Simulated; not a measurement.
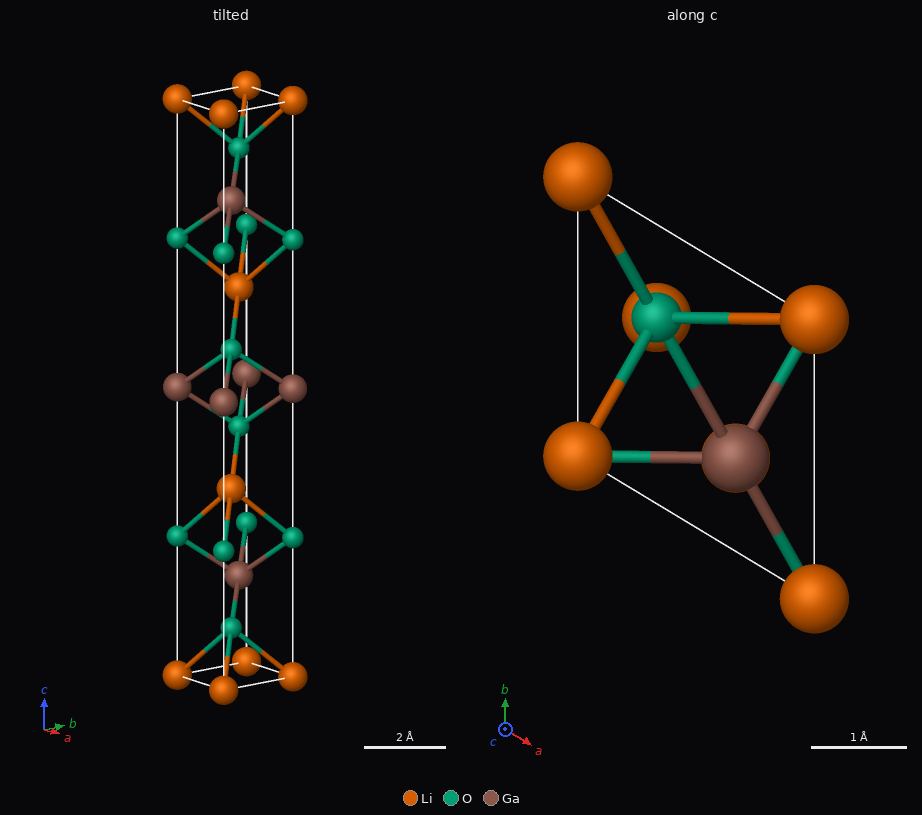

The crystal in a ball-and-stick representation, seen slightly off an axis and along the c axis. The edges of the drawn cell (a repeat of the simulation cell) are marked.

LiGaO2, a = 2.908 Å, b = 2.940 Å, c = 14.407 Å, α = 90.00°, β = 90.00°, γ = 121.10°. Strictly the space group is P-1 (No. 2, within 0.01 Å). It is a distorted form of a rhombohedral (trigonal R) structure, space group R-3m (No. 166) within 0.25 Å: α-NaFeO₂ type. Starting structure: a structure type filled with these elements by a generator (whether the compound takes this form wasn't checked). The cell was then strained or its atoms displaced on purpose. An electronic-structure calculation with the program was run on it.

This one geometry was computed with an electronic-structure code (DFT, plane waves, PAW) at three levels of theory: HSE06, r2SCAN and PBE. It was relaxed with r2SCAN and then strained.

Which level gives the highest pressure at this volume, and what does that say about its equilibrium volume?

Highest: PBE (7.6 GPa), which points to the largest equilibrium volume. Lowest, with the smallest volume: HSE06 (-0.4 GPa) and r2SCAN (0.1 GPa). Levels within 0.5 GPa of each other can't be told apart.

How does the band gap change with the level of theory?

PBE: a gap of 4.13 eV, indirect; r2SCAN: a gap of 4.84 eV, indirect; HSE06: a gap of 5.88 eV, indirect.

Collect the results in a table.

| level | cutoff (eV) | k-mesh of the run's cell | gap (eV) | pressure (GPa) |
| --- | --- | --- | --- | --- |
| HSE06 | 420 | 8×8×8 | 5.88 | -0.4 |
| r2SCAN | 500 | 10×10×10 | 4.84 | 0.1 |
| PBE | 420 | 10×10×10 | 4.13 | 7.6 |

Gaps are taken on the k-mesh, the band path or extra points of each run.

Wall times with 4 atoms in the input: PBE single point, 5.5 s; r2SCAN single point, 12 s; HSE06 single point, 3.5 min. They ran on 4 threads (processor not recorded). This isn't a like-for-like benchmark. The program was a development build.
